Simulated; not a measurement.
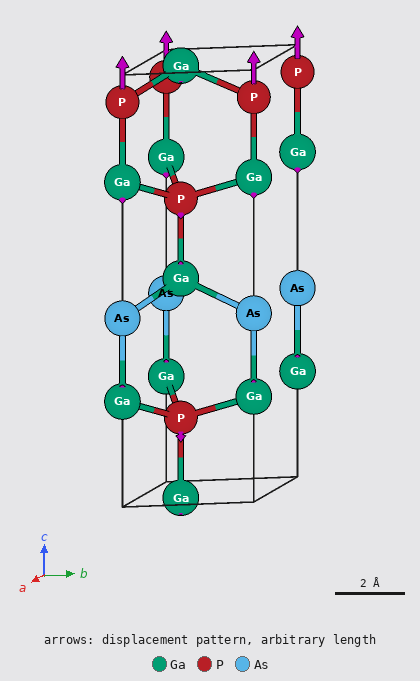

One vibrational mode of solid Ga4AsP3 (a generated structure) at the zone centre. The purple arrows give the relative displacements of the atoms. Style: ball-and-stick. Shown: the cell of the calculation, slightly off an axis.

All numbers below come from an electronic-structure code, DFT PBE, scalar-relativistic, plane waves, PAW. Set-up: plane-wave cutoff 420 eV; k-point mesh 12 × 12 × 2; occupations fixed; no spin polarisation.

Frequencies are those without the non-analytic (LO–TO) term.

Q: Give the symmetry, activity and frequency of this mode.

A: This is the A₁ mode at 356 cm⁻¹, optical level 13 of 14, counted from below, infrared- and Raman-active by symmetry. The As atoms hardly move; all motion is along c; it stretches short Ga–P bonds (2.40 Å); the kinetic energy is shared as P 87 %, Ga 13 %. Its infrared intensity is 0.9 (D/Å)²/amu.

The PBE phonon run behind this took 22 min on 4 threads of Intel Xeon Platinum 8259CL (Skylake/Cascade Lake), with a peak memory of 7.2 GiB. The host was shared, and the program was a development build.
